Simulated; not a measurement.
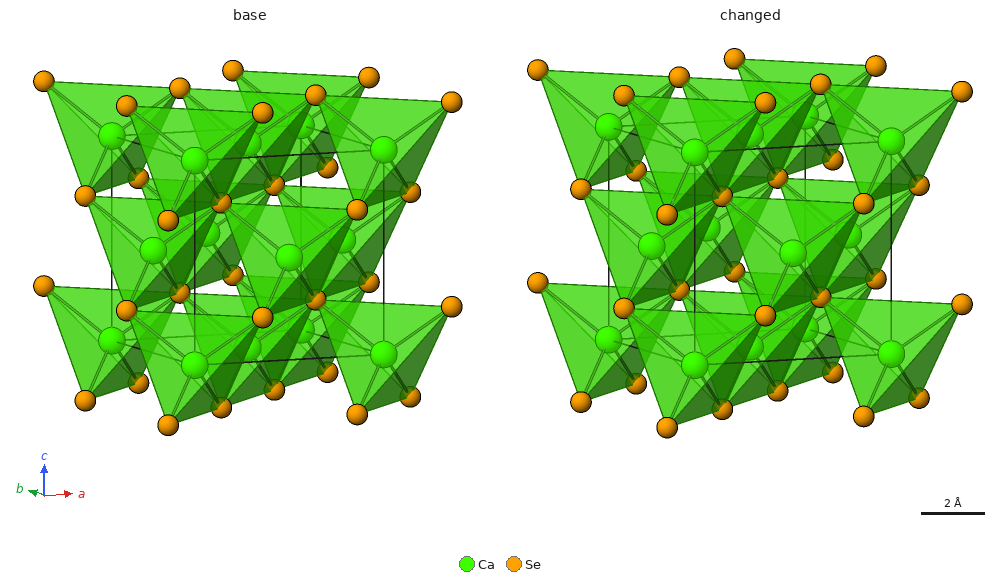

Left: crystalline CaSe (built on the zincblende type) at its r2SCAN-relaxed geometry. Right: the same structure after one change, at the same scale. The picture is a polyhedral view of the conventional cell (4 times the calculation's cell), seen slightly off an axis. Lengths and directions refer to the drawn axes.

Method: DFT, HSE06, plane waves, PAW. Settings: plane-wave cutoff 420 eV; k-point mesh 4 × 4 × 4; occupations fixed; no spin polarisation.

### Which change leads from the left to the right?

All lengths are scaled by +4.0 % (volume +12.5 %). The atoms were relaxed with r2SCAN under that strain, and this is a single point on that geometry.

### How do the computed properties respond?

Some distances before and after: Ca–Se 2.840 → 2.954 Å. The space group stays F-43m (No. 216). Energy change: +42.1 meV per atom. Pressure: 0.3 GPa before, −3.0 GPa after. All forces vanish by symmetry. The band gap goes from 4.09 to 3.70 eV.

Time and hardware: of two timed runs behind this (HSE06 single point; inputs of 2 atoms), the shorter took 20 s of wall time and the longer 26 s, on 2 threads (processor not recorded). The program was a development build.
